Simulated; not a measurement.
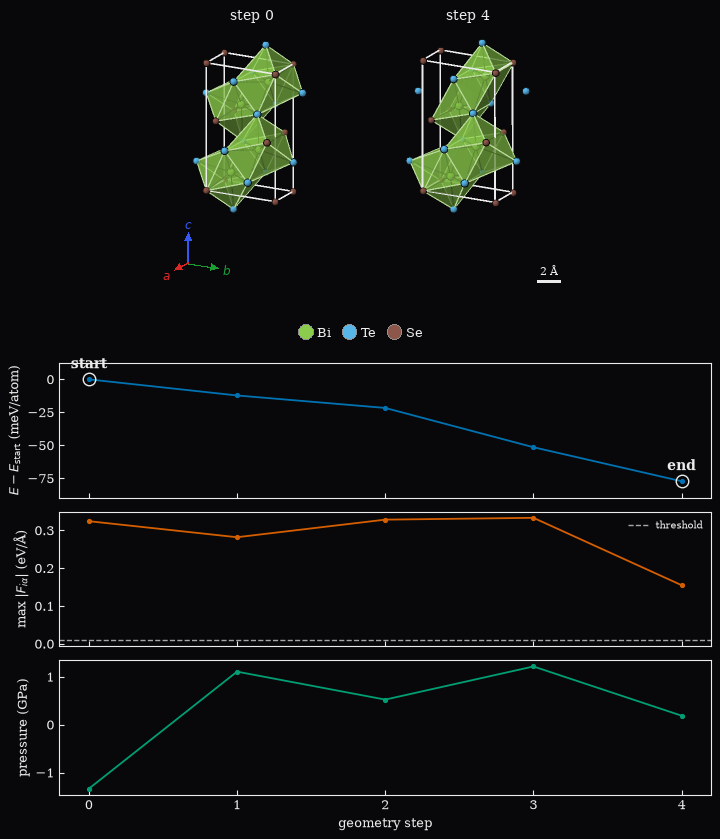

First and last geometry of a relaxation of a crystal of Bi$_{2}$Te$_{2}$Se (built on the K2Te2Pd-71 type type), with the history of the run. A polyhedral model of the cell of the calculation, reduced to other axes, seen slightly off an axis. Lengths and directions refer to the drawn axes.

Case: shaken.

Computed with DFT, PBEsol, plane waves, PAW. Set-up: plane-wave cutoff 420 eV; k-point mesh 6 × 6 × 6; occupations fermi dirac; smearing width 0.05 eV; no spin polarisation; cell and atoms relaxed; force threshold 0.01 eV/Å; at most 120 steps.

Question: Read the history and describe the run.

Answer: The run was cut off at its time limit before it had confirmed the relaxation, so the last structure need not be the relaxed one. The largest move relative to the cell is that of a Bi atom, 0.43 Å along [1 3 −2]. Largest moves by element: Bi 0.43 Å, Te 0.31 Å, Se 0.08 Å. Cell: a 4.440 → 4.336 Å (−2.4 %), b 6.231 → 6.546 Å (+5.1 %), c 11.637 → 11.864 Å (+1.9 %), β 90.2° → 90.8°, γ 110.6° → 109.1°. Volume +5.5 %. Among the contacts that change: Bi–Te 3.384 → 4.048 Å, Bi–Te 3.409 → 4.045 Å, Bi–Te 3.217 → 3.655 Å, Bi–Te 3.240 → 3.651 Å. Among the angles between lasting bonds that change: Te–Bi–Se 145.4° → 162.0°, Te–Bi–Se 146.8° → 162.0°, Se–Bi–Te 144.6° → 158.6°. The space group stays P1 (No. 1). The energy falls by 77.1 meV per atom in 4 geometry steps. The largest force component goes from 0.32 to 0.16 eV/Å. Pressure: −1.34 GPa at the start and 0.19 GPa at the end. Cost: 25 min on 2 threads of Intel(R) Xeon(R) Processor @ 2.50GHz (Skylake/Cascade Lake) (shared host), peak memory 1.9 GiB.
